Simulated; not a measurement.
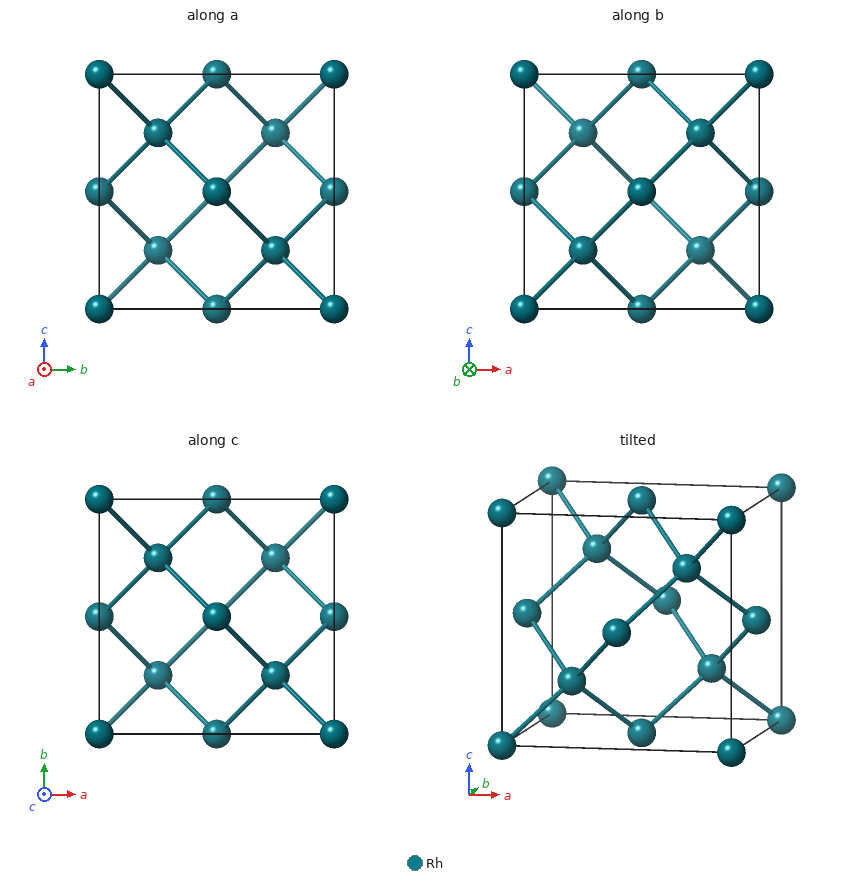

Structure drawing (ball-and-stick), viewed along the a axis, along the b axis, along the c axis and slightly off an axis. One conventional unit cell is framed, with atoms on its boundary repeated.

Lattice parameters: a = 5.3922 Å, b = 5.3922 Å, c = 5.3922 Å, α = 90.000°, β = 90.000°, γ = 90.000°.

Write down what is shown as a CIF in P1 with every atom of the cell.

Answer.
```cif
data_structure
_symmetry_space_group_name_H-M 'P 1'
_symmetry_Int_Tables_number 1
_cell_length_a 5.3922
_cell_length_b 5.3922
_cell_length_c 5.3922
_cell_angle_alpha 90.000
_cell_angle_beta 90.000
_cell_angle_gamma 90.000
_cell_volume 156.79
loop_
_atom_site_label
_atom_site_type_symbol
_atom_site_fract_x
_atom_site_fract_y
_atom_site_fract_z
_atom_site_occupancy
Rh1 Rh 0.7500 0.7500 0.2500 1
Rh2 Rh 0.0000 0.5000 0.5000 1
Rh3 Rh 0.7500 0.2500 0.7500 1
Rh4 Rh 0.0000 0.0000 0.0000 1
Rh5 Rh 0.2500 0.7500 0.7500 1
Rh6 Rh 0.5000 0.5000 0.0000 1
Rh7 Rh 0.2500 0.2500 0.2500 1
Rh8 Rh 0.5000 0.0000 0.5000 1
```

The initial geometry was a structure type filled with this element by a generator (whether the element takes this form wasn't checked). Earlier steps of the study may have refined or changed the cell and positions. The program was used for an electronic-structure calculation on it.

Timing: the run behind this (2 atoms in its input) took 1.6 s on 2 threads (processor not recorded). The program was a development build.
